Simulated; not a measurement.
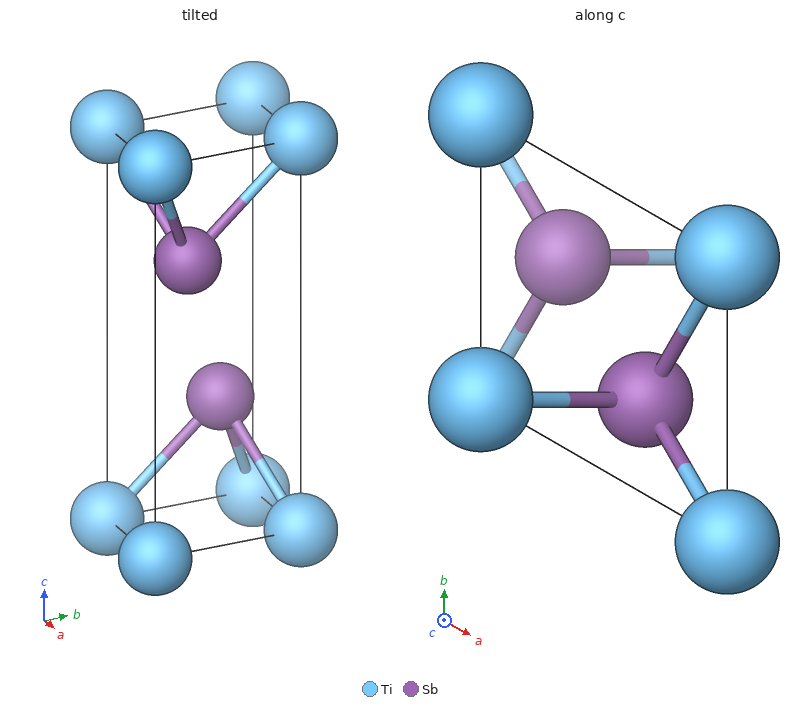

A ball-and-stick rendering, viewed slightly off an axis and along the c axis. The parallelepiped is the conventional unit cell.

TiSb2, space group P-3m1 (No. 164), a = 3.435 Å, b = 3.435 Å, c = 6.811 Å, α = 90.00°, β = 90.00°, γ = 120.00°. Its origin is a structure type filled with these elements by a generator (whether the compound takes this form wasn't checked). Earlier steps of the study, as a rule a relaxation of our own, may have changed the cell and positions, so they can lie some per cent off the listed ones. An electronic-structure calculation with the program was run on it.

This one geometry was computed with an electronic-structure code (DFT, plane waves, PAW) at four levels of theory: LDA, PBEsol, PBE with spin-orbit coupling and r2SCAN.

Q: Which level gives the highest pressure at this volume, and what does that say about its equilibrium volume?

A: Highest: PBE with spin-orbit coupling (0.1 GPa), which points to the largest equilibrium volume. Lowest, with the smallest volume: LDA (-5.5 GPa). Levels within 0.5 GPa of each other can't be told apart.

Q: How does the band gap change with the level of theory?

A: All levels give a metal.

Q: Collect the results in a table.

A:
| level | cutoff (eV) | k-mesh of the run's cell | gap (eV) | pressure (GPa) |
| --- | --- | --- | --- | --- |
| LDA | 420 | 10×10×6 | metal | -5.5 |
| PBEsol | 420 | 10×10×6 | metal | -3.6 |
| PBE with spin-orbit coupling | 420 | 10×10×6 | metal | 0.1 |
| r2SCAN | 500 | 10×10×6 | metal | -0.7 |

Gaps are taken on the k-mesh, the band path or extra points of each run.

Wall time of the runs with 3 atoms in the input: PBEsol single point, 4 s; LDA single point, 4.2 s; r2SCAN single point, 12 s; PBE single point with spin-orbit coupling, 40 s. They ran on 2 threads of Arm Neoverse V1. Launch command: `dft run input.yaml --threads 2 --pin off --max-ram 2662MiB --backend cpu --events-out ev --progress --plain --runs-dir out`. This isn't a like-for-like benchmark. The hosts were shared, and the program was a development build.
